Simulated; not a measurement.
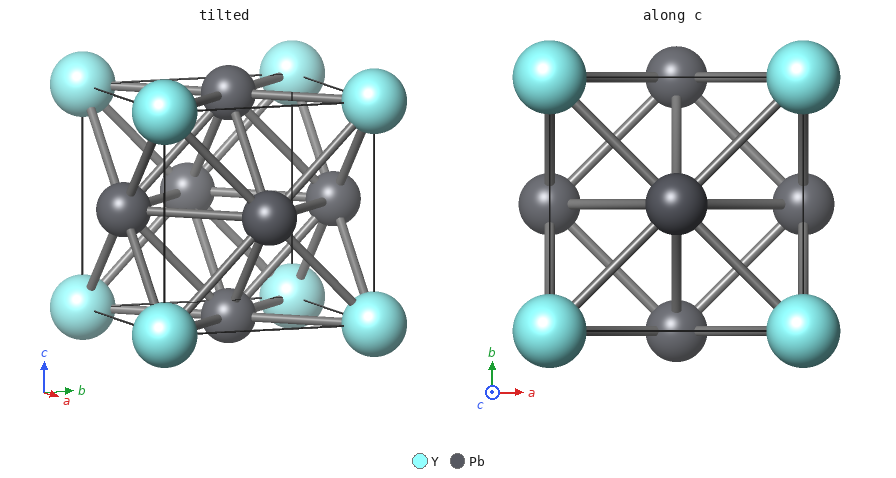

View slightly off an axis and along the c axis, drawn as a ball-and-stick model. The lines enclose the conventional unit cell; boundary atoms appear with their images.

YPb3, Cu₃Au (L1₂) type, space group Pm-3m (No. 221), a = 4.899 Å, b = 4.899 Å, c = 4.899 Å, α = 90.00°, β = 90.00°, γ = 90.00°. The structure comes from a structure type known for this compound. The cell was then set to another volume. The program was used for an electronic-structure calculation on it.

This one geometry was computed with an electronic-structure code (DFT, plane waves, PAW) at five levels of theory: PBE, LDA, PBE with spin-orbit coupling, r2SCAN and PBEsol.

> Which level gives the highest pressure at this volume, and what does that say about its equilibrium volume?

Highest: PBE (0.0 GPa) and PBE with spin-orbit coupling (-0.1 GPa), which points to the largest equilibrium volume. Lowest, with the smallest volume: LDA (-4.5 GPa). Levels within 0.5 GPa of each other can't be told apart.

> How does the band gap change with the level of theory?

All levels give a metal.

> Collect the results in a table.

| level | cutoff (eV) | k-mesh of the run's cell | gap (eV) | pressure (GPa) |
| --- | --- | --- | --- | --- |
| PBE | 420 | 8×8×8 | metal | 0.0 |
| LDA | 420 | 8×8×8 | metal | -4.5 |
| PBE with spin-orbit coupling | 420 | 8×8×8 | metal | -0.1 |
| r2SCAN | 500 | 8×8×8 | metal | -1.2 |
| PBEsol | 420 | 8×8×8 | metal | -2.8 |

Gaps are taken on the k-mesh, the band path or extra points of each run.

Wall-clock times with 4 atoms in the input: PBE single point, 3.7 s; LDA single point, 4.4 s; PBEsol single point, 4.5 s; r2SCAN single point, 11 s; PBE single point with spin-orbit coupling, 42 s. They ran on 2 threads of Arm Neoverse V2. Launch command: `dft run input.yaml --threads 2 --pin off --max-ram 2662MiB --backend cpu --events-out ev --progress --plain --runs-dir out`. Each time covers all that its run computed. The hosts were shared, so the times are rough. The program was a development build.
